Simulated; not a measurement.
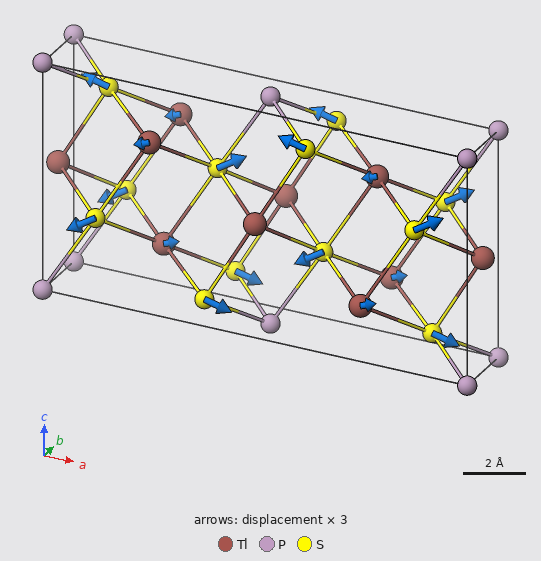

A relaxation of crystalline Tl₃PS₄ (built on the Ca3MnO4-12 type type). The starting structure is drawn; blue arrows show the displacements (the part carried along by the change of the cell is left out), magnified 3 times.

A ball-and-stick model of the conventional cell (2 times the calculation's cell), seen slightly off an axis. Lengths and directions refer to the drawn axes.

Level of theory: DFT, PBEsol, plane waves, PAW. Settings: plane-wave cutoff 420 eV; k-point mesh 6 × 6 × 4; occupations fermi dirac; smearing width 0.03 eV; no spin polarisation; cell and atoms relaxed; force threshold 0.01 eV/Å; at most 120 steps.

Question: Atoms of which element are displaced furthest, and by how much?

Answer: Sulfur: up to 0.37 Å, against 0.19 Å for thallium.

Question: What did the optimiser do to the structure, and how much energy did it gain?

Answer: The largest moves relative to the cell, 0.37 Å, are those of S atoms. By element the largest moves are S 0.37 Å, Tl 0.19 Å. P stays in place. The drawn cell changes as follows: a 14.483 → 14.400 Å (−0.6 %), b 4.390 → 3.803 Å (−13.4 %), c 7.600 → 6.521 Å (−14.2 %), β 99.9° → 97.4°; the volume changes by −25.6 %. Some distances before and after: P–S 3.057 → 2.476 Å, P–S 3.023 → 2.507 Å, S–Tl 3.113 → 2.696 Å, S–Tl 3.107 → 2.765 Å. Among the angles between lasting bonds that change: S–Tl–S 88.5° → 67.6°, Tl–S–Tl 178.8° → 163.0°, Tl–S–Tl 176.0° → 161.0°. The space group stays C2/m (No. 12). After 9 accepted moves (11 points after the start) the energy has fallen by 434 meV per atom. Largest force component: 0.94 eV/Å at the start, 0.0064 eV/Å at the end. The pressure goes from −9.44 to 0.01 GPa. The line search rejected the trial step at point 7 of the run, counted from 0. The SCF was repeated once at an unchanged geometry on a basis and grid sized afresh for the cell, which shifted the energy by 0.5 meV per atom at most.

Timing: the PBEsol relaxation behind this (8 atoms in its input) took 66 s of wall time on 4 threads of Arm Neoverse V2, with a peak memory of 0.87 GiB. Command: `dft run input.yaml --threads 4 --pin off --max-ram 4608MiB --backend cpu --events-out ev --progress --plain --runs-dir out`. The host was shared with other jobs. The program was a development build.
